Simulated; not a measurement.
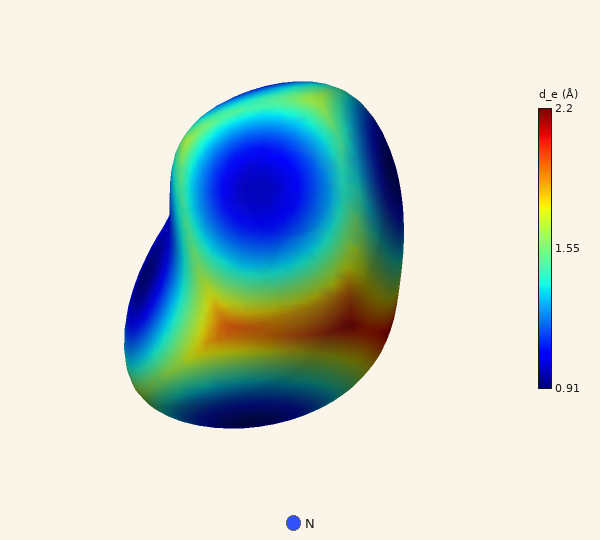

Hirshfeld surface computed for one N2 unit (covalently bonded non-metal atoms) in AlN in space group Pm, coloured by d_e.

The surface is where the fragment's share of the procrystal density (the sum of the densities of spherically averaged neutral Hartree-Fock atoms) equals one half. d_i and d_e are the distances from the surface to the nearest nucleus inside and outside.

The cell is taken from the geometry relaxed with DFT PBE, scalar-relativistic, plane waves, PAW; the starting structure was generated, so it need not be a known form of this composition.

```yaml
crystal:
  lattice:
    - [3.88619, 0.00000, 0.00000]
    - [0.00000, 2.97731, 0.00000]
    - [-0.84474, 0.00000, 4.09042]
  atoms:
    - { symbol: Al, position: [0.05943, 0.00000, 0.15735] }
    - { symbol: Al, position: [0.72463, 0.50000, 0.58467] }
    - { symbol: N, position: [0.07071, 0.00000, 0.69377] }
    - { symbol: N, position: [0.40131, 0.00000, 0.56422] }
```

What is the shortest distance from the fragment to an atom outside it?

N–Al, 1.93 Å.

How is the surface shared among contacts (nearest atom inside ··· nearest atom outside)?

N···Al 97 %, N···N 2.7 %. The surface faces 6 neighbours with more than 2 % of its area each: 6 Al.

Give the size and shape of the surface.

It encloses about 12.3 Å³, has an area of about 27 Å² and a globularity of 0.96 (1 for a sphere).

The PBE cell relaxation behind this (4 atoms in its input) took 6.1 min (wall time) on one thread of Arm Neoverse V1, with a peak memory of 0.75 GiB. Launch command: `dft run input.yaml --threads 1 --pin off --max-ram 2560MiB --backend cpu --events-out ev --progress --plain --runs-dir out`. The host was shared with other jobs. The program was a development build.
